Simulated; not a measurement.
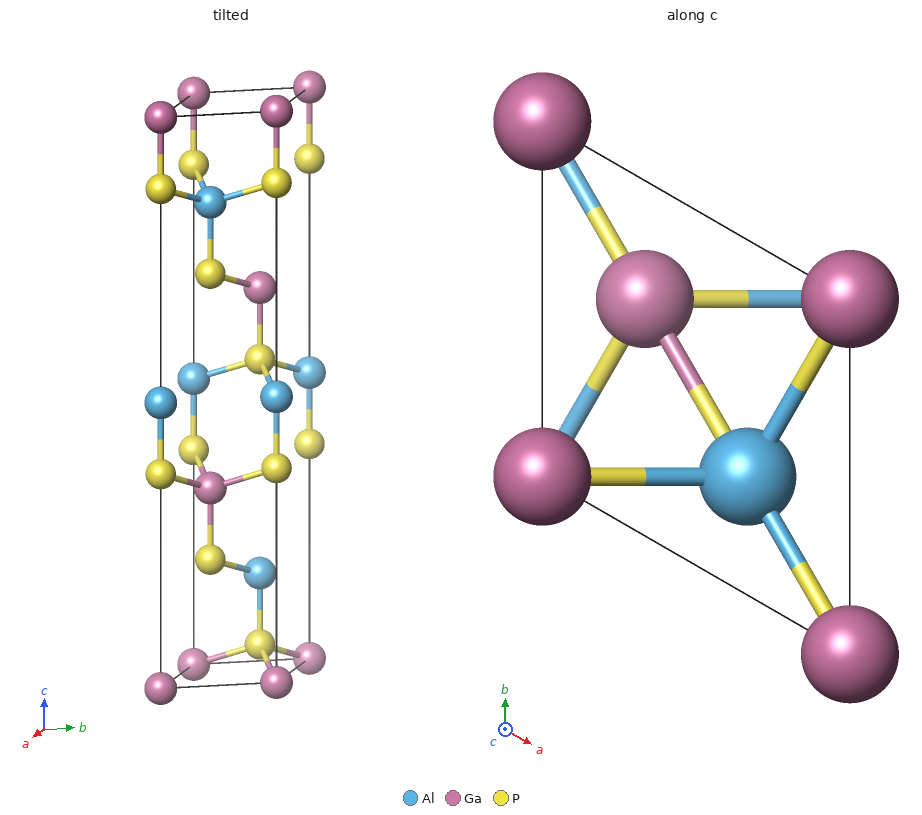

The image is a ball-and-stick drawing of a crystal, viewed slightly off an axis and along the c axis. Lines trace the edges of the conventional unit cell. Cell: a = 3.89 Å, b = 3.89 Å, c = 19.08 Å, α = 90.00°, β = 90.00°, γ = 120.00°.

The structure comes from a structure type filled with these elements by a generator (whether the compound takes this form wasn't checked). Earlier steps of the study, as a rule a relaxation of our own, may have changed the cell and positions, so they can lie some per cent off the listed ones. The program was used for an electronic-structure calculation on it.

What can be read from this drawing?

Answer. Its composition is AlGaP$_{2}$. It belongs to space group R3m (No. 160) and has a rhombohedral (trigonal R) lattice. The cell comprises 3 formula units: 3 Al, 3 Ga, 6 P. Around each Al lie four P in a tetrahedral arrangement at about 2.4 Å. Ga is surrounded by four P in a tetrahedral arrangement at about 2.4 Å. P takes two kinds of site: 3a with three Ga and one Al in a tetrahedral arrangement (about 2.4 Å to Ga, 2.4 Å to Al); 3a with three Al and one Ga in a tetrahedral arrangement (about 2.4 Å to Al, 2.4 Å to Ga). The bonds build a three-dimensional framework.

Run with an electronic-structure code, DFT PBE, scalar-relativistic, plane waves, PAW and these settings: plane-wave cutoff 420 eV, k-points about 0.16 Å⁻¹ apart, Gaussian smearing of 0.02 eV, no spin polarisation.

How large a gap does the method give, if there is one?

Answer. A semiconductor at this level, with a gap of 1.62 eV, indirect.

Predict the Bader charges.

Answer. Al +2.09 e; Ga +0.84 e; P -1.78 to -1.15 e.

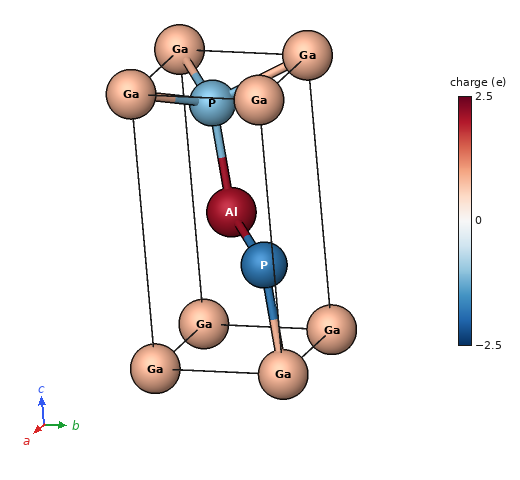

The atoms coloured by those charges. The run's cell of 4 atoms is drawn in a reduced setting, so axes and origin can differ from the first picture.

Is this an equilibrium geometry for the method given?

Answer. Yes. All forces vanish to within 0.01 eV/Å. The pressure is 0.0 GPa, close to zero.

Run time: the PBE single point behind this (4 atoms in its input) took 99 s of wall time on one thread of Intel Xeon 6975P-C (Granite Rapids), with a peak memory of 0.9 GiB. Launch command: `dft run input.yaml --threads 1 --pin off --max-ram 3072MiB --backend cpu --events-out ev --progress --plain --runs-dir out`. The host was shared, and the program was a development build.
